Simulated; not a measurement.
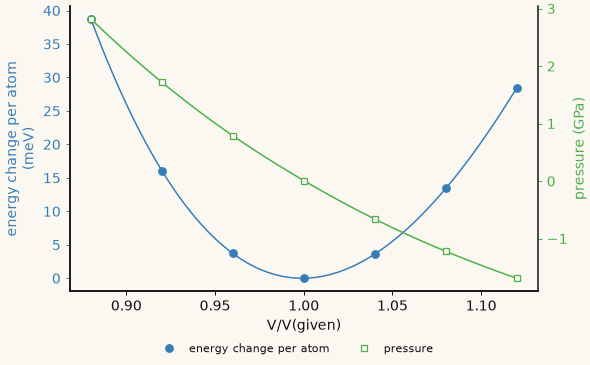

The picture above shows the energy change per atom and pressure against V/V(given) for Ca, space group P6_3/mmc (No. 194).

The given structure:
```
Ca
1.0
     3.85463    0.00000    0.00000
    -1.92731    3.33820    0.00000
     0.00000    0.00000   12.65570
Ca
4
Direct
  0.00000 0.00000 0.00000
  0.00000 0.00000 0.50000
  0.33333 0.66667 0.25000
  0.66667 0.33333 0.75000
```

Method: plane-wave DFT, scalar-relativistic PAW made under PBE with cores redone for the functional, no dispersion; the given relaxed cell is scaled uniformly, energy at zero smearing counts from the unscaled cell, pressure at the given Fermi-Dirac smearing is positive in compression. Level: PBEsol, no spin polarisation.

- wave cutoff: 420 eV
- smearing width: 0.1 eV
- k mesh: 11×11×3

V(given) is 40.71 Å³/atom.

Question: How stiff is the solid, and where is its volume at rest?

Answer: A third-order Birch–Murnaghan fit gives V0 = 40.68 Å³/atom, B0 = 18 GPa and B′ = 3.2.

Question: Read off the course of the pressure.

Answer: It falls from 2.82 GPa at V/V(given) 0.88 to −1.69 GPa at 1.12, and changes sign near 1.00.

Time and hardware: 7 timed runs behind this (PBEsol equation of state; inputs of 4 atoms) took 2.3 to 3 s of wall time each (median 2.5 s), on 2 threads of Intel Xeon Platinum 8488C (Sapphire Rapids). The hosts were shared, and the program was a development build.
